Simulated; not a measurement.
# BaZrO3: what the fields show

The calculation's input:

```
crystal:
  lattice:
    - [4.2053390482, 0.0, 0.0]
    - [0.0, 4.2053390482, 0.0]
    - [0.0, 0.0, 4.2053800592]
  atoms:
    - { symbol: Ba, position: [0.5, 0.5, 0.5720279748] }
    - { symbol: Zr, position: [0.0, 0.0, 0.0719925218] }
    - { symbol: O, position: [0.0, 0.5, 0.0719943115] }
    - { symbol: O, position: [0.5, 0.0, 0.0719943115] }
    - { symbol: O, position: [0.0, 0.0, 0.5719878704] }
kpoints:
  mp_grid: { grid: [6, 6, 6] }
  band_path:
    path:
      - [0.0, 0.0, 0.0]
      - [0.0, 0.4999983747, 0.0]
      - [0.4999983747, 0.4999983747, 0.0]
      - [0.4999983747, 0.4999983747, 0.5000032507]
    npoints: 1
hamiltonian:
  xc: r2scan
scf:
  occupations: { method: fixed }
  n_extra_bands: 5
output:
  forces: true
  stress: true
  eigenvalues: true
  write_density: true
  write_potential: true
  elf: true
  volumetric_format: npy
```

Command:

```sh
dft run input.yaml --threads 2 --pin off --max-ram 29491MiB --backend cpu --events-out ev --progress --plain --runs-dir out
```

Below, planes, directions and counts refer to the conventional cell (a = 4.21 Å, b = 4.21 Å, c = 4.21 Å, α = 90.00°, β = 90.00°, γ = 90.00°).

Space group Pm-3m (the run itself found P4mm); a cell that goes back to a database of computed crystals (as listed there, or changed since), not necessarily the ambient phase; started from the tetragonal perovskite B host prototype, which need not be the ambient phase.

Method: DFT, r2SCAN, plane waves, PAW.

Core electrons are frozen (PAW), and the valence fields are smoothed inside the atomic spheres.

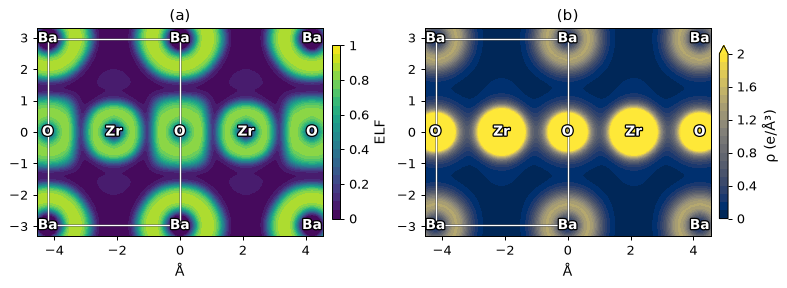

Figure 1. (a) electron localisation function; (b) valence electron density on the (011̄) plane of the conventional cell.

> What does the map show?

- The section cuts through Ba, Zr and O sites.
- Zr–O (2.10 Å): ρ is about 0.66 e/Å³ halfway; the ELF peaks at about 0.85 in the valence shell of O, 0.6 Å from its nucleus, and drops to about 0.20 between the two atoms; no localised pair shows between them.
- Ba–O (2.97 Å): ρ is about 0.14 e/Å³ halfway; the ELF is about 0.10 at the midpoint: a largely ionic contact.
- Between the atoms the lowest density in this plane is 0.03 e/Å³.
- The features right at Ba and Zr lie inside the PAW spheres, where the map follows smoothed inner orbitals and isn't to be read closely.

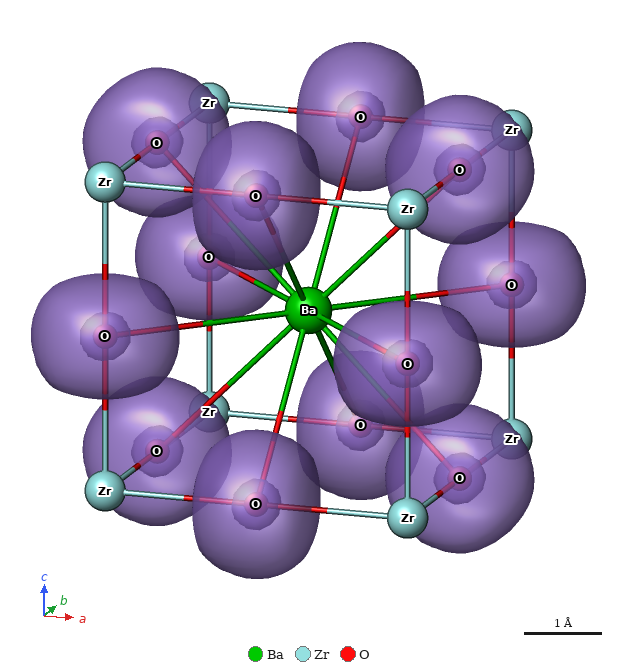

Figure 2. Isosurface of the electron localisation function at 0.65 (purple), seen slightly off an axis. Only the valence region is drawn (cores and ρ < 0.01 e/Å³ removed). Sticks mark near contacts.

> Describe the localisation domains.

The ELF exceeds this value in three regions wrapped around O (the valence shell of each), counted in one cell of 5 atoms. Regions shared between cells count once.

> Does the calculation make it a metal, or give it a gap?

It is gapped, with a Kohn–Sham gap of 3.7 eV at the computed k-points, an upper bound to the gap of this method.

The r2SCAN single point behind this (5 atoms in its input) took 8.3 s of wall time on 2 threads of AMD EPYC 7R13 (Zen 3), with a peak memory of 0.64 GiB. The machine was shared with other jobs. The program was a development build.
